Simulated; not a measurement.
Structure (in its standard cell), the end point of a relaxation with DFT PBE, scalar-relativistic, plane waves, PAW; the starting structure was generated, so it need not be a known form of this composition:

```cif
data_structure
_symmetry_space_group_name_H-M 'R-3m:H'
_symmetry_Int_Tables_number 166
_cell_length_a 8.0343
_cell_length_b 8.0343
_cell_length_c 26.2721
_cell_angle_alpha 90.000
_cell_angle_beta 90.000
_cell_angle_gamma 120.000
_cell_volume 1468.64
loop_
_atom_site_label
_atom_site_type_symbol
_atom_site_symmetry_multiplicity
_atom_site_Wyckoff_symbol
_atom_site_fract_x
_atom_site_fract_y
_atom_site_fract_z
_atom_site_occupancy
Br1 Br 18 h 0.84125 0.15875 0.21120 1
Br2 Br 18 h 0.87609 0.12391 0.32724 1
```

**What does the kinematic electron diffraction pattern along [101] look like at 100 kV (B = 1 Å²)?**

The spots form an oblique net whose two shortest vectors correspond to d = 6.73 Å and 2.62 Å, 81.0° apart. They are -1 1 1 and 1 2 -1. The pattern has symmetry 2. The lattice centring (R) removes all reflections that break −h + k + l = 3n; reflections such as 3 0 -3, 1 5 -1, 3 6 -3 are allowed by the space group alone, but for these atoms absent or too weak to see.

Strongest reflections with d > 0.81 Å, one of each family (|F|² from tabulated Gaussian fits of the electron scattering factors, times a small damping for the curvature of the Ewald sphere):

```
    hkl  d (Å)  I (strongest = 100)
 1 2 -1  2.617                  100
  0 3 0  2.319                   63
2 -2 -2  3.363                   37
2 -5 -2  1.585                   30
 3 3 -3  1.324                   24
3 -3 -3  2.242                   21
```

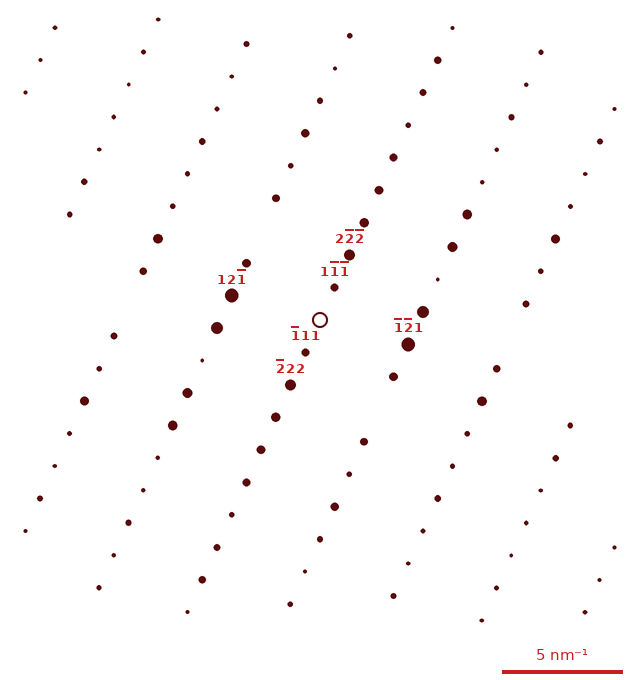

Calculated pattern, seen from the source side with [101] pointing towards the source.

Timing: the PBE cell relaxation behind this (12 atoms in its input) took 5.5 min of wall time on one thread (processor not recorded). The program was a development build.
